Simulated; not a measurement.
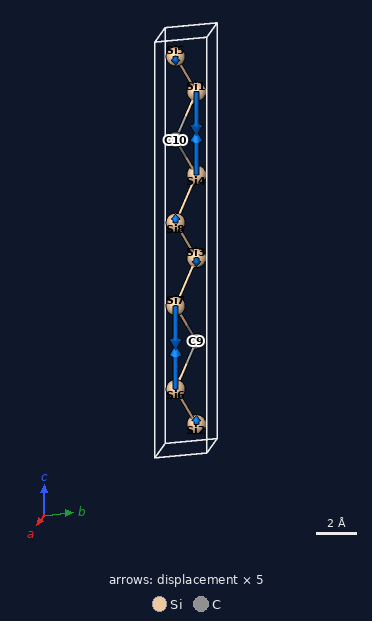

This is a relaxation of crystalline Si$_{4}$C (a generated structure, set up in P6_3/mmc) (coarse preliminary run). The starting structure is drawn; blue arrows show the displacements (the part carried along by the change of the cell is left out), 5 times their true length.

Style: ball-and-stick. Shown: the cell of the calculation, slightly off an axis.

The calculation used an electronic-structure code, DFT PBE, scalar-relativistic, plane waves, PAW.

Input
```yaml
crystal:
  lattice:
    - [2.7895866, 0.0, 0.0]
    - [-1.3947933, 2.41585286, 0.0]
    - [0.0, 0.0, 21.84173446]
  atoms:
    - { symbol: Si, position: [0.33333333, 0.66666667, 0.85] }
    - { symbol: Si, position: [0.33333333, 0.66666667, 0.05] }
    - { symbol: Si, position: [0.33333333, 0.66666667, 0.45] }
    - { symbol: Si, position: [0.33333333, 0.66666667, 0.65] }
    - { symbol: Si, position: [0.66666667, 0.33333333, 0.95] }
    - { symbol: Si, position: [0.66666667, 0.33333333, 0.15] }
    - { symbol: Si, position: [0.66666667, 0.33333333, 0.35] }
    - { symbol: Si, position: [0.66666667, 0.33333333, 0.55] }
    - { symbol: C, position: [0.33333333, 0.66666667, 0.25] }
    - { symbol: C, position: [0.66666667, 0.33333333, 0.75] }
basis:
  ecutwfc: 420
kpoints:
  mp_grid: { grid: [6, 6, 1] }
hamiltonian:
  xc: pbe
scf:
  occupations: { method: gaussian, width: 0.1 }
  lower_state_search: "off"
output:
  forces: true
  stress: true
  eigenvalues: true
relax:
  adjacent_minimum: "off"
  f_tol: 0.04
  max_steps: 70
  cell: { stress_tol: 0.4 }
```

Launched with:
```bash
dft run input.yaml --threads 1 --pin off --max-ram 2560MiB --backend cpu --events-out ev --progress --plain --runs-dir out
```

**Atoms of which element are displaced furthest, and by how much?**

Silicon: up to 0.47 Å, against 0.00 Å for carbon.

**What did the optimiser do to the structure, and how much energy did it gain?**

After 18 accepted moves (21 points after the start) the energy has fallen by 7.977 eV per cell of the calculation. Largest force component: 1.5 eV/Å at the start, 0.011 eV/Å at the end. The pressure goes from −10.16 to 0.09 GPa. The line search rejected the trial steps at points 5, 8 of the run, counted from 0. The SCF was repeated once at an unchanged geometry on a basis and grid sized afresh for the cell, which shifted the energy by 3.8 meV per cell of the calculation at most. The largest moves relative to the cell, 0.47 Å, are those of Si1, Si4, Si6 and Si7. Si4 goes along +c. C stays in place. Cell: a = b 2.790 → 2.931 Å (+5.1 %), c 21.842 → 16.926 Å (−22.5 %). Volume −14.5 %. Among the contacts that change: Si1–Si4 4.368 → 2.437 Å, Si1–C10 2.714 → 2.085 Å, Si2–Si5 2.714 → 2.533 Å, Si1–Si1 2.790 → 2.931 Å. Among the angles between lasting bonds that change: Si2–Si5–Si2 61.9° → 70.7°, Si1–Si5–Si2 107.2° → 98.8°, Si5–Si1–Si5 61.9° → 66.5°. The space group stays P6_3/mmc (No. 194). The run took 41 s on 1 thread of Intel(R) Xeon(R) Platinum 8488C (Sapphire Rapids), with other jobs on the host, peak memory 0.45 GiB.

Limits of the set-up: the k-point mesh may be coarse for a cell with partly filled bands.
